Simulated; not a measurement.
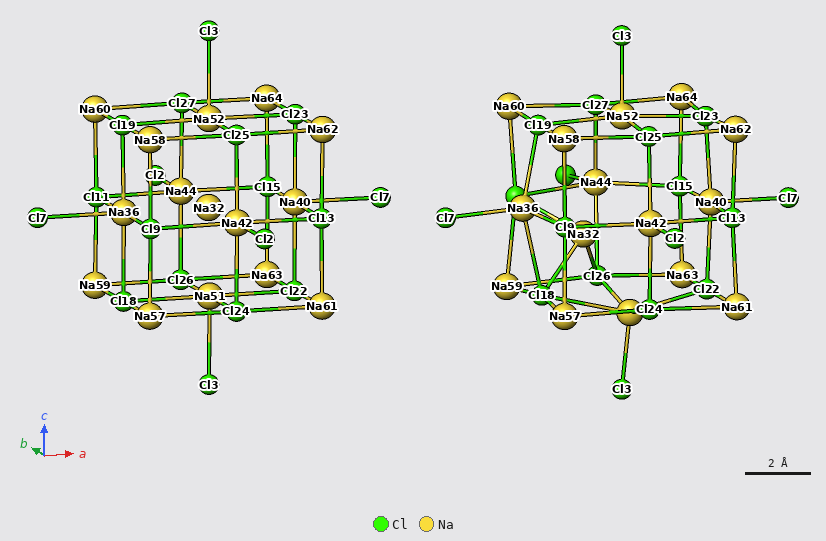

Two geometries of a defect cell of composition Cl31Na33 (cell charge +3), drawn at one scale. One is the start of a relaxation, the other its converged end. The picture is a ball-and-stick view of the atoms within 5.8 Å of the atom that moves most (axes of the cell of the calculation (origin shifted)), seen slightly off an axis.

Computed with an electronic-structure code, DFT, PBEsol, PAW, plane waves. (plane-wave cutoff 420 eV; k-point mesh 1 × 1 × 1; mesh shifted by (0.25, 0.25, 0.25); collinear spin; atoms relaxed in a fixed cell; force threshold 0.03 eV/Å; at most 80 steps)

Which geometry has the lower energy?

The right one is the relaxed one. Na32 moves most: 1.64 Å along [−1 1 −1]. Largest moves by element: Na 1.64 Å, Cl 0.26 Å. The cell stays as it was. Some distances before and after: Na32–Na59 4.847 → 3.292 Å, Cl18–Na32 3.958 → 2.563 Å, Cl26–Na32 3.957 → 2.566 Å, Cl11–Na32 3.924 → 2.568 Å. New near contacts form, among them: Cl11–Na32 (3.92 → 2.57 Å), Cl18–Na32 (3.96 → 2.56 Å), Cl26–Na32 (3.96 → 2.57 Å). Bond angles that change, for instance: Cl18–Na51–Cl22 179.9° → 153.3°, Cl9–Na36–Cl11 179.1° → 153.2°, Cl7–Na36–Cl19 89.3° → 106.7°. Over 13 geometry steps the energy falls by 3.044 eV per cell of the calculation. Largest force component: 1.6 eV/Å at the start, 0.024 eV/Å at the end. The run took 25 s on 1 × NVIDIA GB300 Max-Q with 8 threads of Arm Neoverse-V2, peak memory 2 GiB.

Limits of the set-up: the cell is charged, on a uniform background, and energies carry no finite-size correction.
